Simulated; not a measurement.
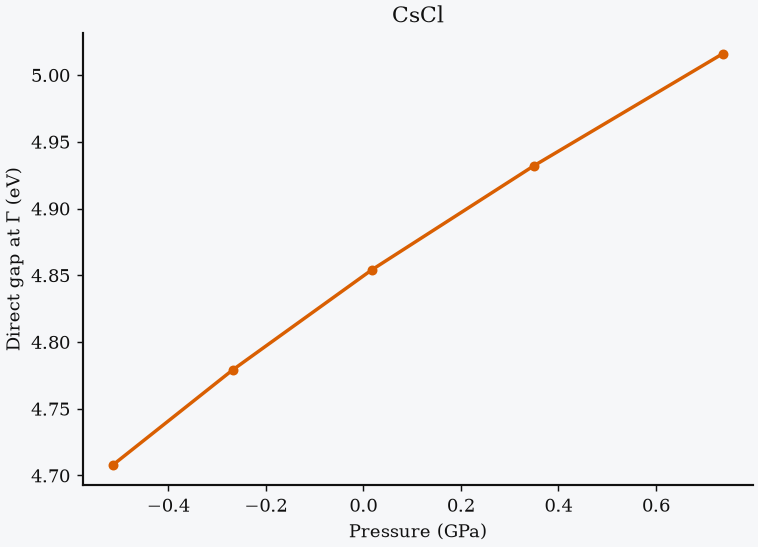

Direct gap at Γ.

System: rocksalt CsCl, space group Fm-3m, 2 atoms in the primitive cell. The cell is scaled uniformly. Level of theory: PBE, all-electron LAPW, no spin polarisation, no spin-orbit coupling, 12×12×12 k mesh.

Question: How does this gap move from −0.5 GPa to 0.7 GPa?

Answer: Γ rises by 0.31 eV.

Question: What is the pressure coefficient?

Answer: A straight line through the points has a slope of +245 at Γ (meV per GPa).

The values:
| pressure | Γ (eV) | volume (Å³/atom) |
| --- | --- | --- |
| −0.5 GPa | 4.71 | 46.46 |
| −0.3 GPa | 4.78 | 45.35 |
| 0.0 GPa | 4.85 | 44.25 |
| 0.3 GPa | 4.93 | 43.14 |
| 0.7 GPa | 5.02 | 42.03 |

Spin-orbit coupling is left out, which matters for Cs. LDA, GGA and most meta-GGA functionals understate gaps. The usual form of CsCl is CsCl-type.

Time and hardware: 5 timed runs behind this (inputs of 2 atoms) took 23 to 36 s of wall time each (median 24 s), on one thread (processor not recorded). The program was a development build.
